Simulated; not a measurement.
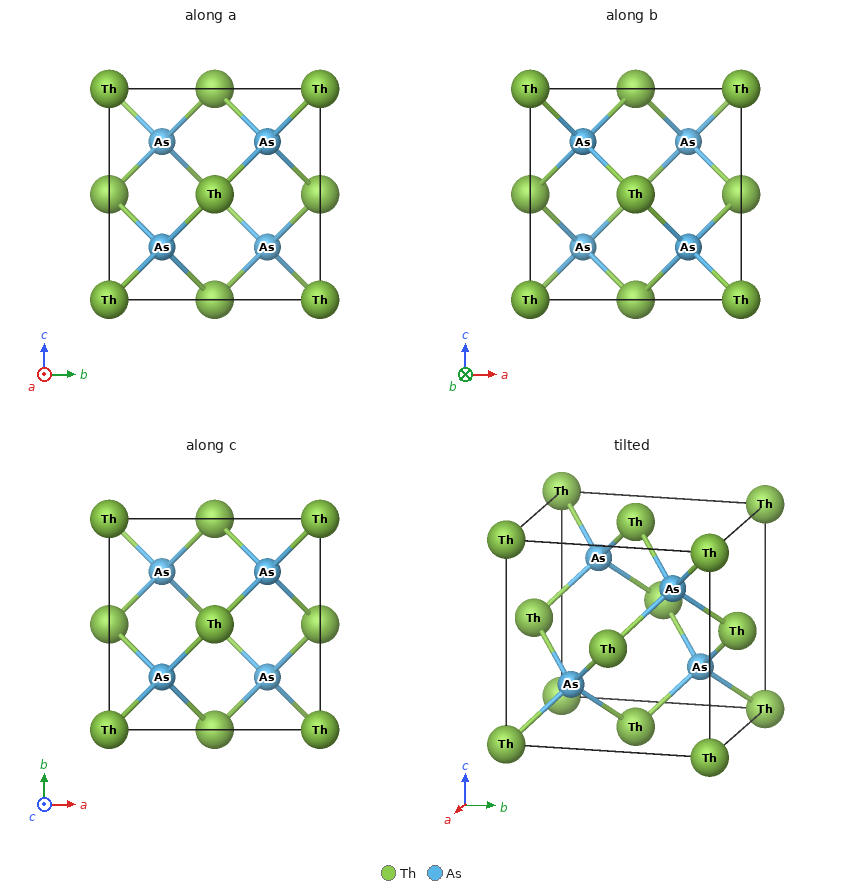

We look at a ball-and-stick model of the crystal along the a axis, along the b axis, along the c axis and slightly off an axis. The conventional unit cell is outlined; an atom on or near a face, edge or corner is repeated at each equivalent position.

Lattice parameters: a = 7.047 Å, b = 7.047 Å, c = 7.047 Å, α = 90.00°, β = 90.00°, γ = 90.00°. Put a along x and b in the xy plane.

> Transcribe the picture into a POSCAR file.

```
Th As
1.0
     7.047    0.000    0.000
     0.000    7.047    0.000
     0.000    0.000    7.047
Th As
4 4
Direct
  0.0000 0.0000 0.0000
  0.0000 0.5000 0.5000
  0.5000 0.0000 0.5000
  0.5000 0.5000 0.0000
  0.2500 0.2500 0.7500
  0.2500 0.7500 0.2500
  0.7500 0.2500 0.2500
  0.7500 0.7500 0.7500
```

The model was built from a structure type filled with these elements by a generator (whether the compound takes this form wasn't checked). Earlier steps of the study may have refined or changed the cell and positions. A calculation with the program used it as input.

At this level of theory the cell isn't at rest (stretched, at -10 GPa), so its distances can differ from those at equilibrium, the more so the softer the solid.

The LDA single point behind this (2 atoms in its input) took 2.1 s on 4 threads of Arm Neoverse N1, with a peak memory of 0.38 GiB. The command was `dft run input.yaml --threads 4 --pin off --max-ram 4096MiB --backend cpu --events-out ev --progress --plain --runs-dir out`. The host was shared with other jobs. The program was a development build.
